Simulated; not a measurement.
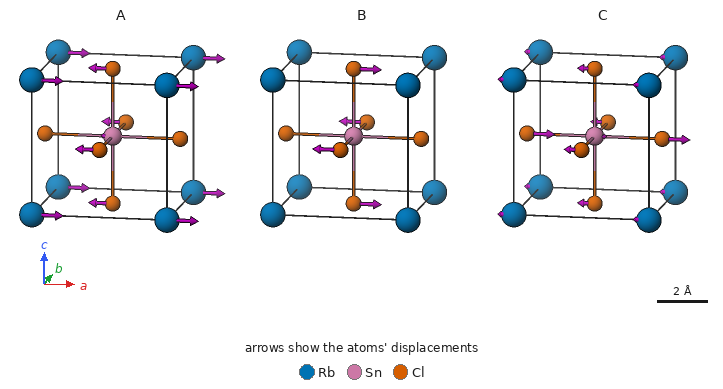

Modes of solid RbSnCl$_{3}$ (a generated structure) at a fixed volume, space group Pm-3m (No. 221), at the zone centre (one member of each degenerate set). Displacements are drawn as purple arrows; their common scale and sign are arbitrary. The picture is a ball-and-stick view of the cell of the calculation, seen slightly off an axis. Only the shorter bonds are drawn.

Computed with an electronic-structure code, DFT PBE+D3(BJ), scalar-relativistic, plane waves, PAW.

Frequencies are those without the non-analytic (LO–TO) term.

Which are infrared-active and which Raman-active?

A is T₁u, infrared-active by symmetry (25i cm⁻¹). B is T₂u, silent by symmetry (neither infrared- nor Raman-active) (28 cm⁻¹). C is T₁u, infrared-active by symmetry (55 cm⁻¹). The crystal has a centre of inversion, so no mode is both.

The PBE+D3(BJ) phonon run behind this took 81 s on 2 threads of Intel Xeon 6975P-C (Granite Rapids), with a peak memory of 1.8 GiB. The host was shared with other jobs. The program was a development build.
